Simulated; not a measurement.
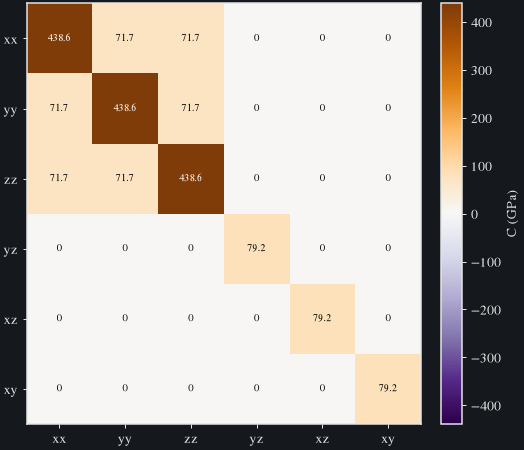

Caption: Stiffness matrix in Voigt order for NaTaO₃, space group Pm-3m (No. 221) (cell built by us, not taken from a database).

All six eigenvalues of the matrix are positive (the least is 79.2 GPa), so the crystal is mechanically stable. Over all directions E runs from 209 to 418 GPa, a ratio of 2.0. E is 418 GPa along x, y and z alike, and 209 GPa along the body diagonal x + y + z. The Hill averages are K = 194 GPa and G = 112 GPa, Poisson's ratio 0.26; K/G = 1.74.

Computed with an electronic-structure code: elastic stress-strain coefficients at zero temperature from small strains of the given cell, Voigt order xx yy zz yz xz xy, Cartesian axes of the cell vectors; plane waves with PAW datasets, Γ-centred k mesh. Level: PBE, no spin polarisation.

wave cutoff 420 eV; k mesh 8×8×8; occupations fixed; ions relaxed; strain amplitude 0.002.

Starting cell:
```
CELL_PARAMETERS angstrom
3.97710 0.00000 0.00000
0.00000 3.97710 0.00000
0.00000 0.00000 3.97710
ATOMIC_POSITIONS crystal
Na 0.00000 0.00000 0.00000
Ta 0.50000 0.50000 0.50000
O 0.50000 0.50000 0.00000
O 0.50000 0.00000 0.50000
O 0.00000 0.50000 0.50000
```

Cost: the PBE elastic-constant run behind this (5 atoms in its input) took 72 s of wall time on one thread of Arm Neoverse N1. The command was `dft run input.yaml --threads 1 --pin off --max-ram 1228MiB --backend cpu --events-out ev --progress --plain --runs-dir out`. The host was shared, so the time is rough. The program was a development build.
